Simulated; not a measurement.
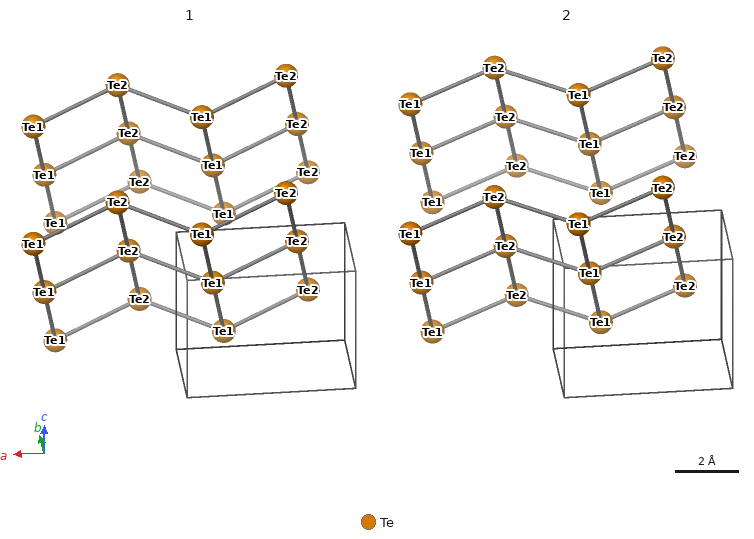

Two geometries of solid Te (a generated structure, set up in Pmma), drawn at one scale. One is the start of a relaxation, the other its converged end. Style: ball-and-stick. Shown: the cell of the calculation, repeated 2 × 3 × 2 with one cell outlined, from a free direction.

Method: DFT PBE, scalar-relativistic, plane waves, PAW. (plane-wave cutoff 420 eV; k-point mesh 10 × 18 × 14; occupations gaussian; smearing width 0.1 eV; no spin polarisation; cell and atoms relaxed; force threshold 0.01 eV/Å; at most 80 steps)

Which geometry has the lower energy?

Answer. Structure 2 is the relaxed one. The largest moves relative to the cell, 0.16 Å, are those of Te1 and Te2. Te1 goes along +c. The volume changes by +11.8 %, with a 5.394 → 5.388 Å (−0.1 %), b 3.119 → 3.167 Å (+1.5 %), c 4.295 → 4.734 Å (+10.2 %). Among the contacts that change: Te1–Te2 3.013 → 2.937 Å, Te1–Te1 3.119 → 3.167 Å. Among the angles between lasting bonds that change: Te2–Te1–Te2 127.0° → 133.1°. The space group stays Pmma (No. 51). After 6 accepted moves (8 points after the start) the energy has fallen by 17.2 meV per atom. Largest force component: 0.15 eV/Å at the start, 0.00078 eV/Å at the end. The pressure goes from −0.25 to 0.01 GPa. The line search rejected the trial step at point 2 of the run, counted from 0. The SCF was repeated once at an unchanged geometry on a basis and grid sized afresh for the cell, which shifted the energy by 0.7 meV per atom at most.

Limits of the set-up: without a dispersion correction the spacing of layers or molecules that only dispersion holds together is unreliable.

Timing: the PBE cell relaxation behind this (2 atoms in its input) took 11 min of wall time on one thread of Intel Xeon at 2.5 GHz (Skylake/Cascade Lake), with a peak memory of 0.85 GiB. The command was `dft run input.yaml --threads 1 --pin off --max-ram 2560MiB --backend cpu --events-out ev --progress --plain --runs-dir out`. The host was shared, and the program was a development build.
